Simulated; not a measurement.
System: zincblende CdS, space group F-43m, 2 atoms in the primitive cell, relaxed with r2SCAN; unstrained, cubic a = 5.878 Å. All lengths are scaled by the strain listed; symmetry fixes the atoms. Points keep the names and reduced coordinates of the unstrained primitive cell. Level of theory: r2SCAN, built-in PAW set, no spin polarisation, no spin-orbit coupling, 8×8×8 k mesh, 500 eV cutoff.

At 0 % the lowest conduction levels at the points plotted lie 1.54 eV (Γ), 3.44 eV (L), 3.89 eV (X) and 4.61 eV (U) above the valence top at Γ.

Question: How does each level move from −5.91 % to +5.67 %?

Answer: Γ falls by 0.79 eV, L falls by 0.55 eV, X rises by 0.53 eV and U goes from 4.46 through a maximum of 4.61 eV near 0 % to 4.45 eV. Straight lines through the points have slopes of −68 at Γ, −48 at L and +45 at X (meV for each 1 % of strain). The points bend away from straight lines by up to 0.04 eV, so these are means over the range. No slope is given for U, where the curve bends too much. The lowest is the one at Γ, over the whole range, so among these points the gap stays direct.

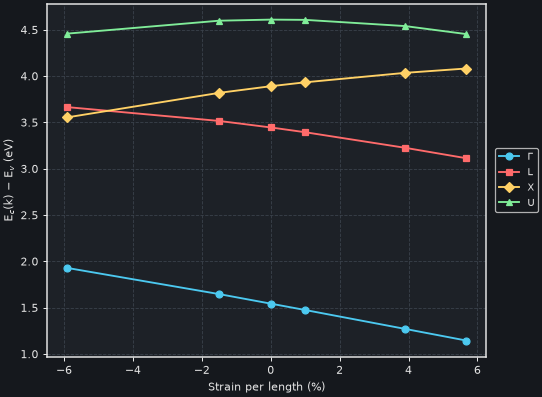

Lowest conduction level at each named k point, counted from the valence-band top at Γ. The names follow the standardised cell of this lattice; in reduced coordinates of the cell that was run, L is (0, 0, 0.5), X is (−0.5, −0.5, 0) and U is (−0.375, −0.375, 0.25).

```
 strain  Γ (eV)  L (eV)  X (eV)  U (eV)
−5.91 %    1.93    3.66    3.55    4.46
 −1.5 %    1.65    3.51    3.82    4.60
    0 %    1.54    3.44    3.89    4.61
   +1 %    1.47    3.39    3.93    4.61
 +3.9 %    1.27    3.22    4.03    4.54
+5.67 %    1.14    3.11    4.08    4.45
```

The PAW data sets were made with another functional. LDA, GGA and most meta-GGA functionals understate gaps. The usual form of CdS is wurtzite, though both occur.

Time and hardware: 6 timed runs behind this (r2SCAN single point; inputs of 2 atoms) took 1.8 to 17 s of wall time each (median 4.4 s), on 2 to 4 threads of Intel Xeon Platinum 8259CL (Skylake/Cascade Lake), where recorded. Launch command of the longest: `dft run input.yaml --threads 2 --pin off --max-ram 2211MiB --backend cpu --events-out ev --progress --plain --runs-dir out`. Some hosts were shared, and the program was a development build.
